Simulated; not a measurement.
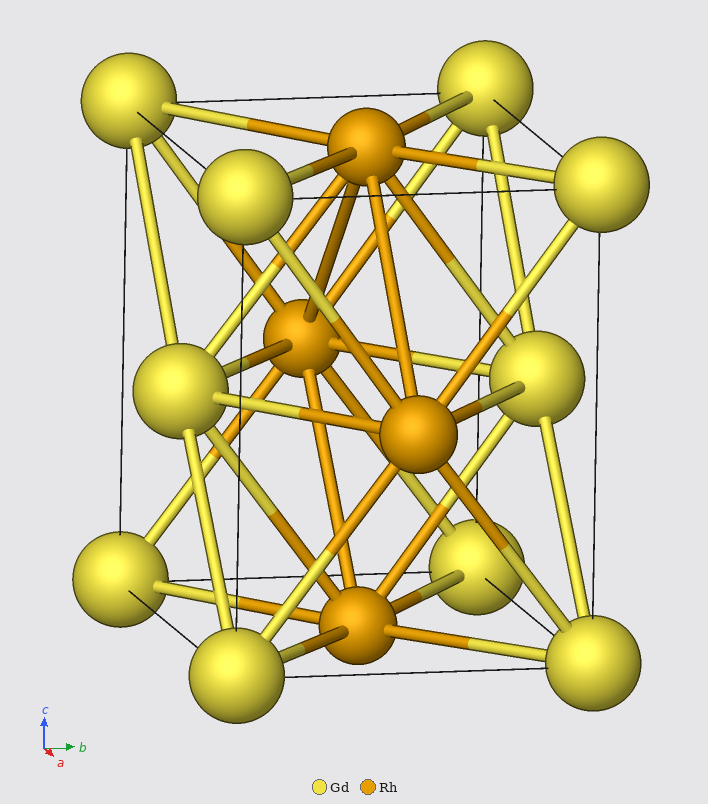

The structure above is drawn in ball-and-stick style and viewed slightly off an axis. The parallelepiped is the simulation cell.

```xyz
4
Lattice="3.5608 -0.0111 -3.3116 -0.0237 3.5999 -0.0127 3.5678 -0.0364 3.3186" Properties=species:S:1:pos:R:3 pbc="T T T"
Gd    3.5342    0.0159   -3.2570
Gd    3.5659    3.5608   -0.0180
Rh    1.8570    1.7634    1.5890
Rh    5.2964    1.7926    1.6693
```

Computed with DFT, PAW plane waves, r2SCAN. Settings: 500 eV cutoff, Brillouin-zone sampling on a 4×5×4 mesh, Gaussian smearing of 0.017 eV, collinear spins.

> How large are the site moments, and how do they order?

In the lowest state found: ferromagnetic (within this cell). Site moments: 2 Gd +7.1 μB. The net spin moment of the whole cell is 14.2 μB.

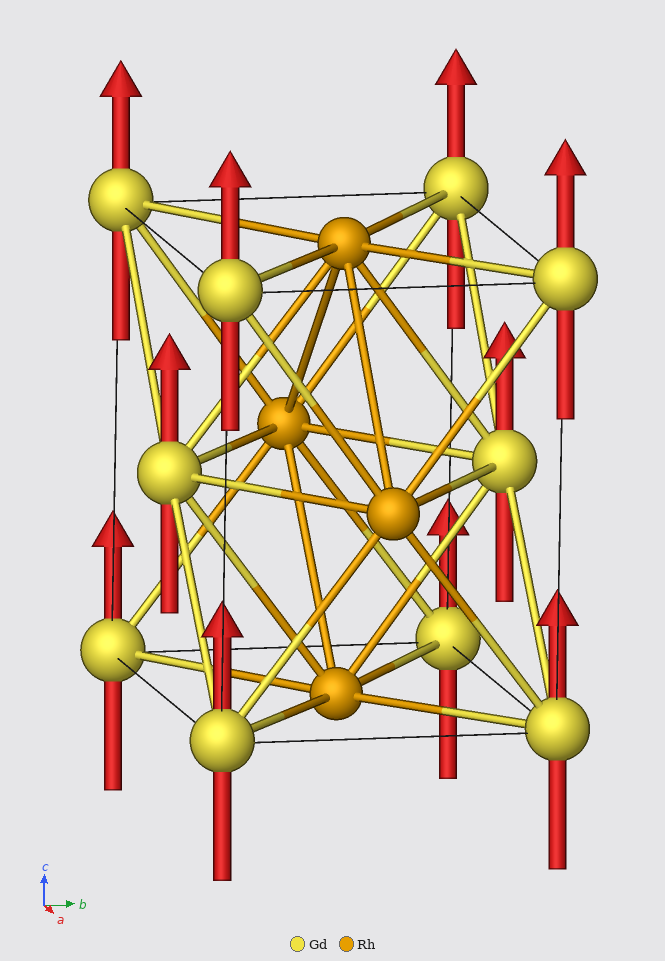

Arrows are the site magnetic moments above 0.25 μB; longer means larger, and red and blue are up and down (without spin-orbit coupling the axis itself is arbitrary).

About the cell: it is a known structure type with the cell strained and the atoms shaken on purpose, and it is unrelaxed. It was the input of a calculation with the program.

At this level of theory the cell isn't at rest (stretched, at -4 GPa), so its distances can differ from those at equilibrium, the more so the softer the solid, and its magnetic state may change on relaxation.

Time and hardware: the run behind this (4 atoms in its input) took 3.6 min on one thread (processor not recorded). The program was a development build.
